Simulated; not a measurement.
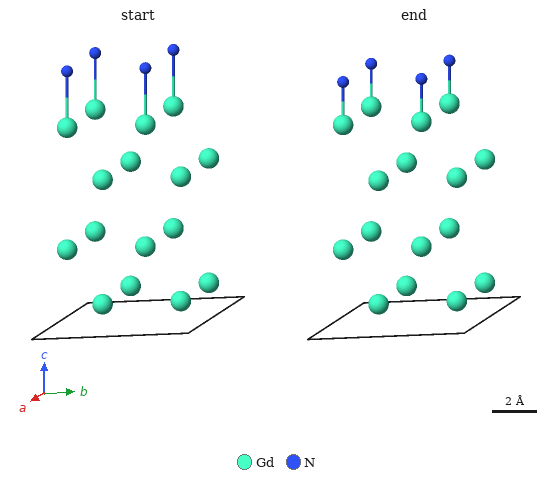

The structure of a slab of composition Gd4N (cut from the P6_3/mmc phase) before (left) and after (right) a constrained relaxation, at one scale.

Style: ball-and-stick. Shown: the 2 × 2 repeat of the cell, outlined in the plane, without the vacuum, slightly off an axis.

The slab is the (0 0 1) face of Gd with N on it. 2 atoms are held fixed.

All numbers below come from an electronic-structure code, DFT PBE+U, scalar-relativistic, plane waves, PAW. (plane-wave cutoff 420 eV; k-point mesh 9 × 9 × 1; occupations gaussian; smearing width 0.1 eV; U Gd 6.0 eV; collinear spin; dipole correction; atoms relaxed in a fixed cell; force threshold 0.03 eV/Å; at most 70 steps)

Q: Summarise the run.

A: The atom that moves furthest is the N atom (0.51 Å along the normal (−c)). Largest moves by element: N 0.51 Å, Gd 0.13 Å. The cell stays as it was. Among the contacts that change: Gd–N 2.680 → 2.040 Å, Gd–Gd 3.516 → 3.660 Å. After 3 accepted moves (4 points after the start) the energy has fallen by 0.834 eV per cell of the calculation. The largest force component left free by the constraints goes from 1.6 to 0.015 eV/Å. 1 step only repeated the SCF at the same geometry.

Limits of the set-up: the periodic images lie only 3.7 Å apart, so the values are limited by the cell's size.

Run time: the PBE+U relaxation behind this (5 atoms in its input) took 2.4 min on 4 threads of Arm Neoverse V2, with a peak memory of 1.1 GiB. Command: `dft run input.yaml --threads 4 --pin off --max-ram 10240MiB --backend cpu --events-out ev --progress --plain --runs-dir out`. The host was shared, and the program was a development build.
